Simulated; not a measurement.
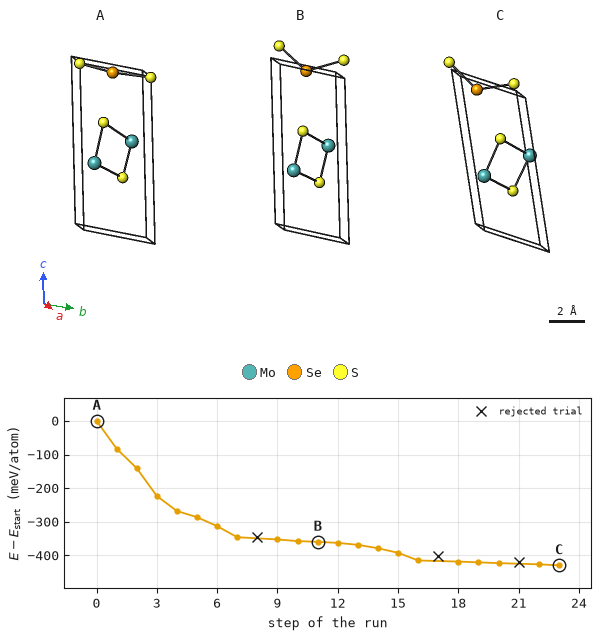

Frames of a relaxation of crystalline Mo₂SeS₃ (built on the Ca2CuO3-71 type type), marked on the history of the run. A ball-and-stick model of the cell of the calculation, reduced to other axes, seen slightly off an axis. Lengths and directions refer to the drawn axes.

Case: shaken.

Level of theory: DFT, PBEsol, plane waves, PAW. Set-up: plane-wave cutoff 420 eV; k-point mesh 8 × 8 × 8; occupations fermi dirac; smearing width 0.05 eV; no spin polarisation; cell and atoms relaxed; force threshold 0.01 eV/Å; at most 120 steps.

### Describe the path.

The run was cut off at its time limit before it had confirmed the relaxation, so the last structure need not be the relaxed one. The atom that moves furthest relative to the cell is an S atom (1.25 Å roughly along [−3 −1 1]). By element the largest moves are S 1.25 Å, Se 1.14 Å, Mo 0.92 Å. The volume changes by −15.1 %, with a 2.841 → 3.012 Å (+6.0 %), b 4.321 → 4.078 Å (−5.6 %), c 9.773 → 9.116 Å (−6.7 %), α 102.3° → 116.5°, β 97.8° → 99.5°, γ 90.2° → 89.7°. Near-neighbour distances that change, for instance: Mo–Se 4.602 → 2.687 Å, Mo–S 4.058 → 2.467 Å, Mo–Mo 2.975 → 3.479 Å, Mo–S 2.765 → 2.364 Å. New bonds form, among them: Mo–S (4.06 → 2.47 Å). Among the angles between lasting bonds that change: S–Se–S 171.6° → 127.1°, Se–S–Se 171.6° → 127.1°, Mo–S–Mo 140.4° → 156.7°. The space group stays P1 (No. 1). The energy falls by 429 meV per atom in 20 accepted moves (23 points after the start). The largest force component goes from 2.6 to 0.24 eV/Å. The pressure goes from −2.58 to 1.04 GPa. The line search rejected the trial steps at points 8, 17, 21 of the run, counted from 0. From step 0 to 11: an S atom moves most (1.25 Å), volume −5.2 %, energy −360 meV per atom. From step 11 to 23: a Mo atom moves most (0.73 Å), volume −10.5 %, energy −69.9 meV per atom.

```
step  E − E(0), meV/atom  largest force component, eV/Å  pressure, GPa  volume, Å³/atom      note
   0                0.00                         2.5868          -2.58           19.346          
   1              -82.77                         0.9086          -0.30           19.107          
   2             -140.73                         1.5489           0.27           18.931          
   3             -223.35                         1.0920           0.23           18.691          
   4             -268.01                         0.5855          -0.30           18.694          
   5             -286.35                         0.4499          -0.09           18.659          
   6             -312.98                         0.2387           0.08           18.719          
   7             -345.83                         0.4478           0.55           18.627          
   8             -345.27                         0.6377           1.76           18.576  rejected
   9             -352.49                         0.4812          -2.21           18.894          
  10             -357.35                         0.1079           0.21           18.470          
  11             -359.57                         0.0543          -0.15           18.339          
  12             -362.64                         0.1196           0.20           18.004          
  13             -368.54                         0.2039          -0.18           17.720          
  14             -378.59                         0.2246          -0.08           17.338          
  15             -392.16                         0.3384           0.17           16.855          
  16             -414.91                         0.3499           0.40           16.314          
  17             -402.72                         0.9053           3.40           15.722  rejected
  18             -418.26                         0.3380          -1.04           16.353          
  19             -420.54                         0.2414          -0.20           16.128          
  20             -422.88                         0.1566          -0.12           16.152          
  21             -419.19                         0.4963           3.46           16.201  rejected
  22             -426.37                         0.1848          -0.62           16.380          
  23             -429.47                         0.2401           1.04           16.421
```

Timing: the PBEsol relaxation behind this (6 atoms in its input) was stopped at its time limit after 25 min of wall time on 2 threads of Arm Neoverse V1, with a peak memory of 1 GiB. The command was `dft run input.yaml --threads 2 --pin off --max-ram 2211MiB --backend cpu --events-out ev --progress --plain --runs-dir out`. The host was shared, and the program was a development build.
